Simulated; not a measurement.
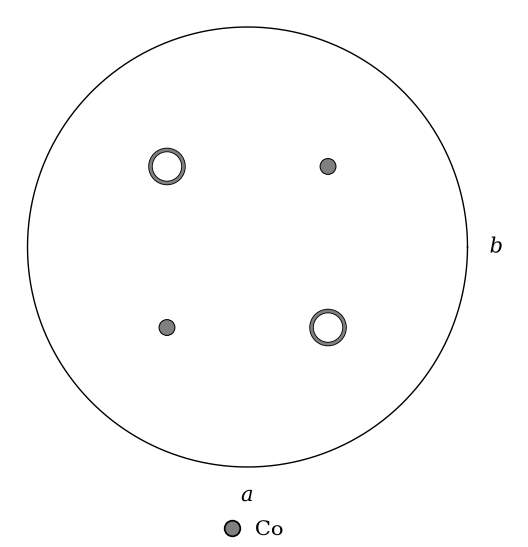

For Co, the input geometry of an electronic-structure calculation (not necessarily at equilibrium); the starting structure was generated, so it need not be a known form of this composition: directions from one cobalt atom at (3/4, 3/4, 3/4) to its bonded neighbours, in stereographic projection down c (filled: above the plane of the page or in it, open: below). All values are computed from the atomic coordinates in the standard setting (tolerance 0.002 Å).

Neighbours are counted up to 2.35 Å for Co.

```yaml
crystal:
  lattice:
    - [4.85392, 0.00000, 0.00000]
    - [0.00000, 4.85392, 0.00000]
    - [0.00000, 0.00000, 4.85392]
  atoms:
    - { symbol: Co, position: [0.75000, 0.75000, 0.75000] }
    - { symbol: Co, position: [0.00000, 0.50000, 0.00000] }
    - { symbol: Co, position: [0.75000, 0.25000, 0.25000] }
    - { symbol: Co, position: [0.00000, 0.00000, 0.50000] }
    - { symbol: Co, position: [0.25000, 0.75000, 0.25000] }
    - { symbol: Co, position: [0.50000, 0.50000, 0.50000] }
    - { symbol: Co, position: [0.25000, 0.25000, 0.75000] }
    - { symbol: Co, position: [0.50000, 0.00000, 0.00000] }
```

How many neighbours are there, and at what angles?

4: 4 Co at 2.10 Å. Angles between bonds: 109° (6×).

What is the site's symmetry in the crystal?

Point group -43m (Td), order 24: three −4 axes, four threefold axes, six mirror planes. In Fd-3m (No. 227, origin choice 1) this is Wyckoff position 8b.

Time and hardware: the run behind this (2 atoms in its input) took 2 min (wall time) on 2 threads (processor not recorded). The program was a development build.
